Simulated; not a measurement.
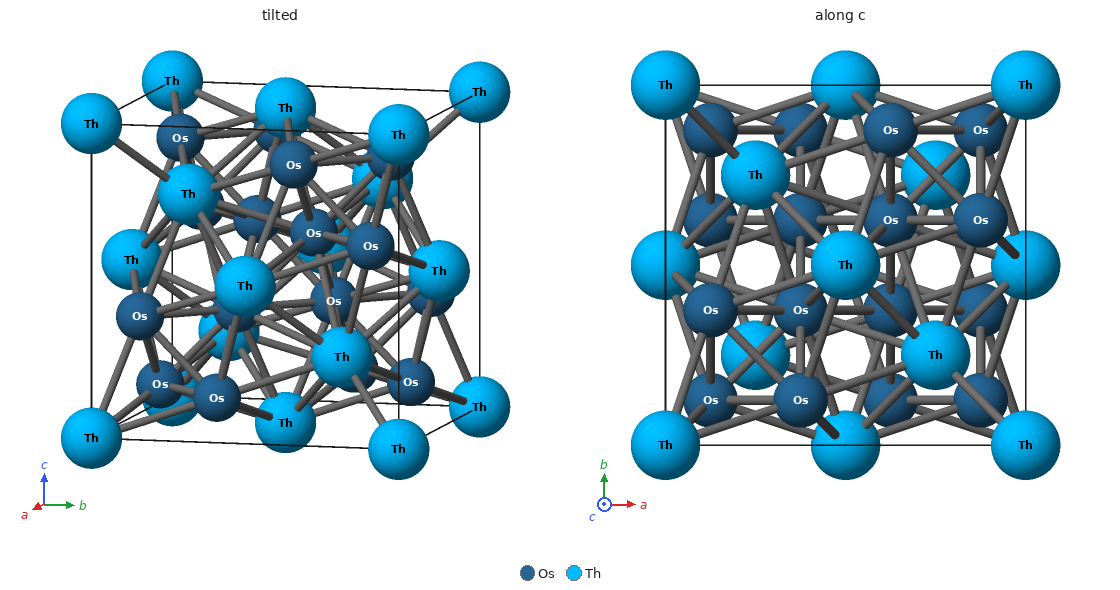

Crystal structure, ball-and-stick style, seen slightly off an axis and along the c axis. The parallelepiped is the conventional unit cell. Cell: a = 7.84 Å, b = 7.84 Å, c = 7.84 Å, α = 90.00°, β = 90.00°, γ = 90.00°.

The geometry is that of a generated cell, made by putting these elements into a known structure type (the compound may or may not exist in this form), without relaxation. It was run through an electronic-structure code as a DFT input.

### Explain the picture.

Chemical formula ThOs$_{2}$. Space group Fd-3m (No. 227), lattice face-centred cubic. Type of structure: cubic Laves phase (C15, MgCu₂ type). In the cell are 8 Th, 16 Os, which makes 8 formula units. The Os atoms are each bonded to six Os and six Th (about 2.8 Å to Os, 3.3 Å to Th). Th is linked to twelve Os and four Th (about 3.3 Å to Os, 3.4 Å to Th). The bonds build a three-dimensional framework.

The numbers come from DFT, PAW plane waves, PBE, spin-orbit, using 420 eV cutoff, k-points about 0.17 Å⁻¹ apart, Gaussian smearing of 0.24 eV, no moments seeded, so the run stays non-magnetic, spinor wavefunctions.

### Does it come out as a metal, or with a gap?

No gap: in this calculation bands cross the Fermi level.

### What are the atomic charges by Bader's partition?

Th +1.56 e; Os -0.78 e.

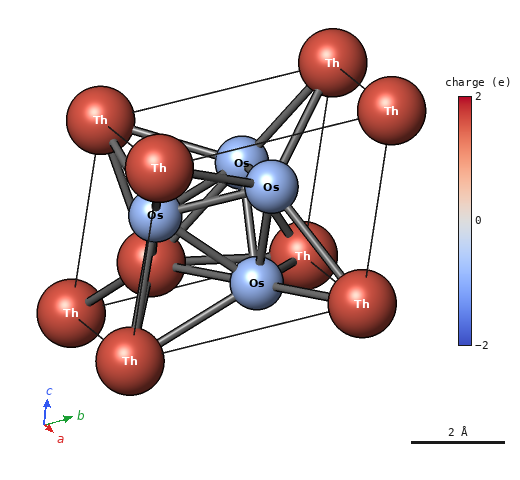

The atoms coloured by those charges. The run's cell of 6 atoms is drawn, so axes and origin can differ from the first picture.

### Is the structure relaxed at this level of theory?

No. All forces vanish to within 0.01 eV/Å. The pressure is -7.9 GPa, so the cell would contract.

Time and hardware: the run behind this (6 atoms in its input) needed 2.7 min of wall time on 2 threads (processor not recorded). The program was a development build.
